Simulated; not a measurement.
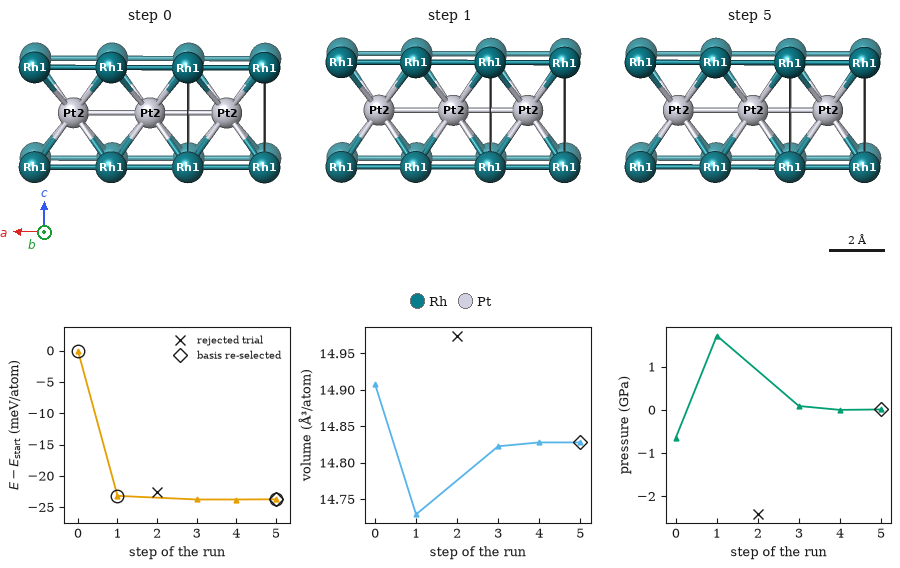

Frames of a relaxation of solid PtRh (built on the CuAu (L1_0)_123 type), marked on the history of the run. A ball-and-stick model of the cell of the calculation, repeated 3 × 1 × 1 with one cell outlined, seen from a free direction.

Case: CuAu (L1_0) type (P4/mmm, No. 123).

The calculation used an electronic-structure code, DFT PBE, scalar-relativistic, plane waves, PAW. (plane-wave cutoff 420 eV; k-point mesh 20 × 20 × 16; occupations gaussian; smearing width 0.1 eV; no spin polarisation; cell and atoms relaxed; force threshold 0.01 eV/Å; at most 80 steps)

> What happens along the run?

No atom moves by more than 0.005 Å relative to the cell. The volume changes by −0.5 %, with a = b 2.833 → 2.761 Å (−2.6 %), c 3.714 → 3.891 Å (+4.8 %). Some distances before and after: Rh1–Rh1 2.833 → 2.761 Å, Pt2–Pt2 2.833 → 2.761 Å, Rh1–Pt2 2.732 → 2.756 Å. The space group stays P4/mmm (No. 123). After 3 accepted moves (5 points after the start) the energy has fallen by 23.7 meV per atom. All forces vanish by symmetry, so only the cell relaxes. The pressure goes from −0.65 to 0.01 GPa. The line search rejected the trial step at point 2 of the run. The SCF was repeated once at an unchanged geometry on a basis and grid sized afresh for the cell, which shifted the energy by less than 0.05 meV per atom at most. From step 0 to 1: volume −1.2 %, energy −23.2 meV per atom. From step 1 to 5: volume +0.7 %, energy −0.5 meV per atom.

Timing: the PBE cell relaxation behind this (2 atoms in its input) needed 2 min (wall time) on one thread of Intel Xeon at 2.7 GHz, with a peak memory of 0.63 GiB. The command was `dft run input.yaml --threads 1 --pin off --max-ram 2560MiB --backend cpu --events-out ev --progress --plain --runs-dir out`. The host was shared, and the program was a development build.
